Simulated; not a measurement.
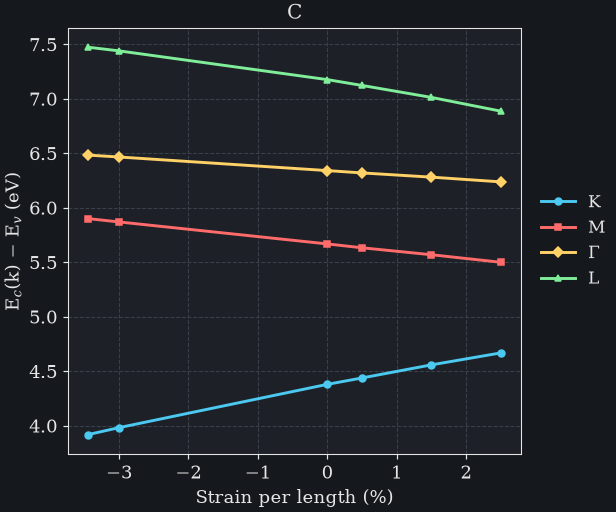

Lowest conduction level at each named k point, counted from the valence-band top at Γ. The names follow the standardised cell of this lattice; in reduced coordinates of the cell that was run, K is (0.333, 0.333, 0), M is (0.5, 0, 0) and L is (0.5, 0, 0.5).

System: hexagonal-diamond (lonsdaleite-type) C, space group P6_3/mmc (No. 194), 4 atoms in the cell, relaxed with r2SCAN; unstrained, a = 2.503 Å, c = 4.169 Å (hexagonal axes). All lengths are scaled by the strain listed, and the atoms are relaxed again with r2SCAN. Points keep the names and reduced coordinates of the unstrained primitive cell. Method: HSE06, built-in PAW set, no spin polarisation, no spin-orbit coupling, 9×9×4 k mesh, 420 eV cutoff, fixed occupations.

How does each level move from −3.44 % to +2.5 %?

Answer. K rises by 0.75 eV, M falls by 0.40 eV, Γ falls by 0.24 eV and L falls by 0.58 eV.

How fast do the levels move with strain?

Answer. Straight lines through the points have slopes of +127 at K, −67 at M, −41 at Γ and −96 at L (meV for each 1 % of strain). The points bend away from straight lines by up to 0.03 eV, so these are means over the range.

Which of these conduction levels is lowest, and does that change?

Answer. The lowest is the one at K, over the whole range, so among these points the gap stays indirect.

The values:
| strain | K (eV) | M (eV) | Γ (eV) | L (eV) |
| --- | --- | --- | --- | --- |
| −3.44 % | 3.92 | 5.90 | 6.48 | 7.47 |
| −3 % | 3.98 | 5.87 | 6.46 | 7.44 |
| 0 % | 4.38 | 5.67 | 6.34 | 7.17 |
| +0.5 % | 4.44 | 5.63 | 6.32 | 7.12 |
| +1.5 % | 4.56 | 5.57 | 6.28 | 7.01 |
| +2.5 % | 4.67 | 5.50 | 6.24 | 6.89 |

The PAW data sets were made with another functional. A mesh with an odd division misses points of the zone boundary, where a smaller gap can lie.

Run times: 6 timed runs behind this (HSE06 single point; inputs of 4 atoms) took 28 to 43 s of wall time each (median 36 s), on 2 to 4 threads of various Arm Neoverse and Intel Xeon processors. Launch command of the longest: `dft run input.yaml --threads 2 --pin off --max-ram 2211MiB --backend cpu --events-out ev --progress --plain --runs-dir out`. The hosts were shared, and the program was a development build.
